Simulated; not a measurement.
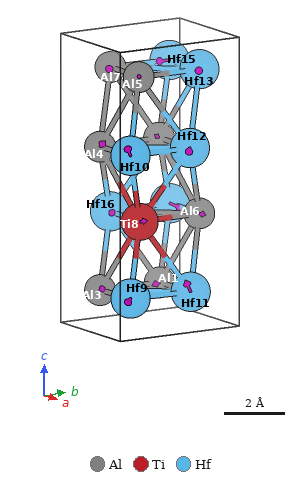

This is a relaxation of solid Hf₈TiAl₇ (a generated structure, set up in P1) (coarse preliminary run). The starting structure is drawn; purple arrows show the displacements (the part carried along by the change of the cell is left out), 5 times their true length.

The picture is a ball-and-stick view of the cell of the calculation, reduced to other axes, seen slightly off an axis. Lengths and directions refer to the drawn axes.

Case: elements placed on the hcp lattice with unlike neighbours.

Computed with DFT PBE, scalar-relativistic, plane waves, PAW.

Input
```yaml
crystal:
  lattice:
    - [3.04477348, -5.27370234, 0.0]
    - [3.04477348, 5.27370234, 0.0]
    - [0.0, 0.0, 9.74327512]
  atoms:
    - { symbol: Al, position: [0.336682044, 0.669752443, 0.1246661821] }
    - { symbol: Al, position: [0.33239991, 0.6706331948, 0.6255667055] }
    - { symbol: Al, position: [0.8369092455, 0.6709126349, 0.1244949528] }
    - { symbol: Al, position: [0.8353805218, 0.6703024245, 0.6209509432] }
    - { symbol: Al, position: [0.672461767, 0.3451119636, 0.8747395476] }
    - { symbol: Al, position: [0.1685711718, 0.336051021, 0.3768544271] }
    - { symbol: Al, position: [0.1693645499, 0.8344529325, 0.8768805388] }
    - { symbol: Ti, position: [0.6647403543, 0.333996719, 0.3742622159] }
    - { symbol: Hf, position: [0.3438297581, 0.1718584432, 0.1280832128] }
    - { symbol: Hf, position: [0.3354282306, 0.1665300878, 0.6230031245] }
    - { symbol: Hf, position: [0.8329280659, 0.1607347832, 0.1255803217] }
    - { symbol: Hf, position: [0.8328368802, 0.1652188399, 0.6232821001] }
    - { symbol: Hf, position: [0.1696006107, 0.3361031066, 0.8760326807] }
    - { symbol: Hf, position: [0.6726496196, 0.836251529, 0.3785497192] }
    - { symbol: Hf, position: [0.6658302479, 0.8337976214, 0.874714113] }
    - { symbol: Hf, position: [0.1678957338, 0.8356871063, 0.377329137] }
  symmetry: { detect: false }
basis:
  ecutwfc: 420
kpoints:
  mp_grid: { grid: [3, 3, 2], shift: [0.0, 0.0, 0.5] }
hamiltonian:
  xc: pbe
scf:
  occupations: { method: gaussian, width: 0.1 }
  lower_state_search: "off"
output:
  forces: true
  stress: true
  eigenvalues: true
relax:
  adjacent_minimum: "off"
  f_tol: 0.04
  max_steps: 50
  cell: { stress_tol: 0.3 }
```

Command:
```bash
dft run input.yaml --threads 4 --pin off --max-ram 9216MiB --backend cpu --events-out ev --progress --plain --runs-dir out
```

Q: Atoms of which element are displaced furthest, and by how much?

A: Hafnium: up to 0.17 Å, against 0.10 Å for aluminium.

Q: What did the optimiser do to the structure, and how much energy did it gain?

A: After 4 accepted moves (5 points after the start) the energy has fallen by 28.7 meV per atom. Largest force component: 0.87 eV/Å at the start, 0.032 eV/Å at the end. Pressure: −1.54 GPa at the start and 0.01 GPa at the end. The SCF was repeated once at an unchanged geometry on a basis and grid sized afresh for the cell, which shifted the energy by 0.1 meV per atom at most. The atom that moves furthest relative to the cell is Hf15 (0.17 Å roughly along −b). By element the largest moves are Hf 0.17 Å, Al 0.10 Å, Ti 0.06 Å. Cell: a 6.090 → 6.075 Å (−0.2 %), b 6.090 → 6.149 Å (+1.0 %), c 9.743 → 9.695 Å (−0.5 %), γ 120.0° → 122.1°. Volume −2.0 %. Near-neighbour distances that change, for instance: Al3–Hf11 3.095 → 2.926 Å, Al1–Al3 3.043 → 3.201 Å, Al5–Hf15 3.094 → 2.943 Å, Al5–Hf13 3.035 → 3.183 Å. The space group (tolerance 0.01 Å) goes from P1 (No. 1) to Pm (No. 6). Cost: 34 s on 4 threads of AMD EPYC 9R45 96-Core Processor (Zen 5) (shared host), peak memory 1.4 GiB.
